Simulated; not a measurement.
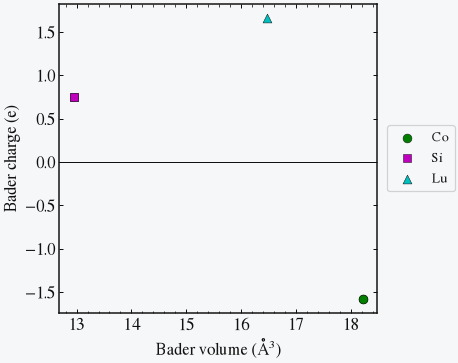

Bader charges of the atoms (positive: electrons lost), against the volumes of their basins. System: LuCo₂Si₂, space group I4/mmm (No. 139), 5 atoms in the cell, a structure borrowed from another compound. Level of theory: DFT with r2SCAN, PAW plane waves, no spin polarisation, 9×9×9 k mesh, 500 eV cutoff, Fermi-Dirac smearing of 0.1 eV.

The Bader charges are Lu +1.67 e, Si +0.75 e and Co −1.58 e. Summed over the cell, Lu gives up most (1.7 e) and Co takes most (3.2 e). Co has the largest basins, 18.2 Å³ on average, and Si the smallest, 12.9 Å³.

The structure was built from a prototype or by substitution, so it need not be a known phase. The atoms aren't at rest in this cell (largest force 4.1 eV/Å), so the relaxed material can differ. The cell is at 21 GPa in this functional. Spin-orbit coupling is left out, which matters for Lu.

Timing: the run behind this (5 atoms in its input) took 78 s of wall time on one thread (processor not recorded). The command was `dft run input.yaml --threads 1 --pin off --max-ram 2560MiB --backend cpu --events-out ev --progress --plain --runs-dir out`. The program was a development build.
